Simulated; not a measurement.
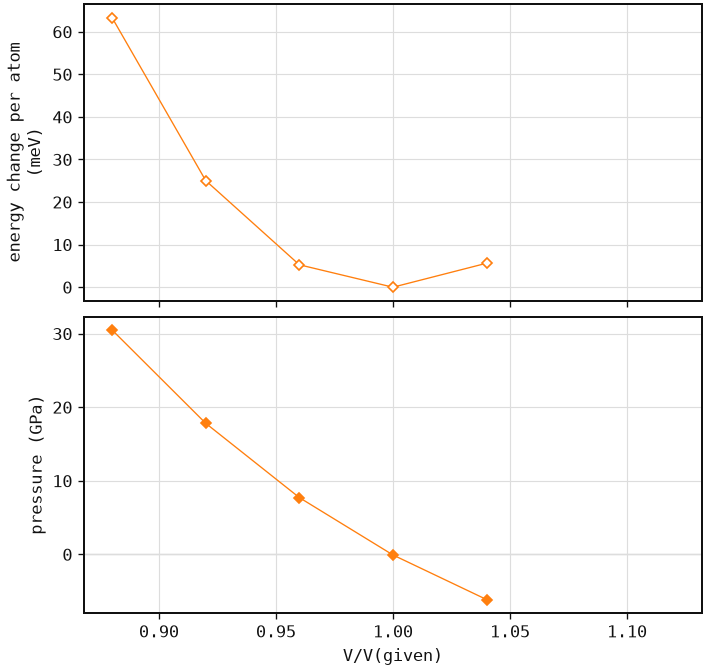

The plot gives the computed energy change per atom and pressure against V/V(given) for B, space group Im-3m (No. 229).

The given structure:
```yaml
crystal:
  lattice:
    - [-1.17266, 1.17266, 1.17266]
    - [1.17266, -1.17266, 1.17266]
    - [1.17266, 1.17266, -1.17266]
  atoms:
    - { symbol: B, position: [0.00000, 0.00000, 0.00000] }
```

Method: plane-wave DFT, scalar-relativistic PAW made under PBE with cores redone for the functional, no dispersion; the given relaxed cell is scaled uniformly, energy at zero smearing counts from the unscaled cell, pressure at the given Fermi-Dirac smearing is positive in compression. Level: BLYP, no spin polarisation.

- wave cutoff: 420 eV
- smearing width: 0.1 eV
- k mesh: 21×21×21

V(given) is 6.45 Å³/atom.

The points at V/V(given) 1.08 and 1.12 are left out of the plot. What values does the calculation give there?

| V/V(given) | energy change per atom (meV) | pressure (GPa) |
| --- | --- | --- |
| 1.08 | 19.81 | −11.00 |
| 1.12 | 41.06 | −14.96 |

Cost: 7 timed runs behind this (BLYP equation of state) took 0.65 to 0.93 s of wall time each (median 0.68 s), on 2 threads of Arm Neoverse V1. The hosts were shared, and the program was a development build.
